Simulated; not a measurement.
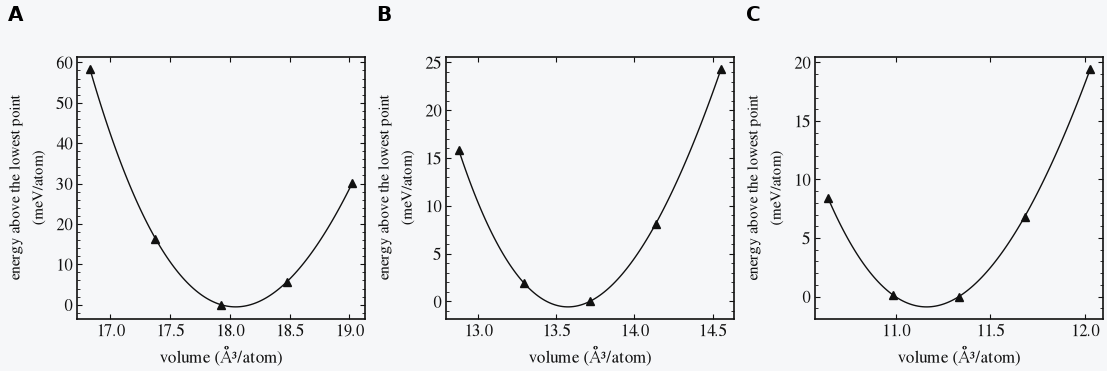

Each panel shows the energy above the lowest point against volume for one of these solids: ClO₂, Fm-3m (No. 225); Ta, Im-3m (No. 229); YbO, Fm-3m (No. 225).

How it was computed, with a development build: equation of state of a cubic crystal from periodic Kohn-Sham density functional theory without spin, third-order Birch-Murnaghan fit to the free energies; pressure corrected for the finite basis. Level: r2SCAN.

### Which panel belongs to which solid?

A is Ta (energy above the lowest point from 0.0 meV/atom to 58.5 meV/atom, V0 18.05 Å³/atom, B0 204 GPa); B is YbO (energy above the lowest point from 0.0 meV/atom to 24.4 meV/atom, V0 13.57 Å³/atom, B0 131 GPa); C is ClO₂ (energy above the lowest point from 0.0 meV/atom to 19.4 meV/atom, V0 11.16 Å³/atom, B0 112 GPa).

For ClO₂, limits of the calculation: cubic model structure, not the ambient form; modest k-mesh, values are not fully converged in k.

For Ta, limits of the calculation: modest k-mesh, values are not fully converged in k.

For YbO, limits of the calculation: modest k-mesh, values are not fully converged in k; open f shell, state may not be the lowest.
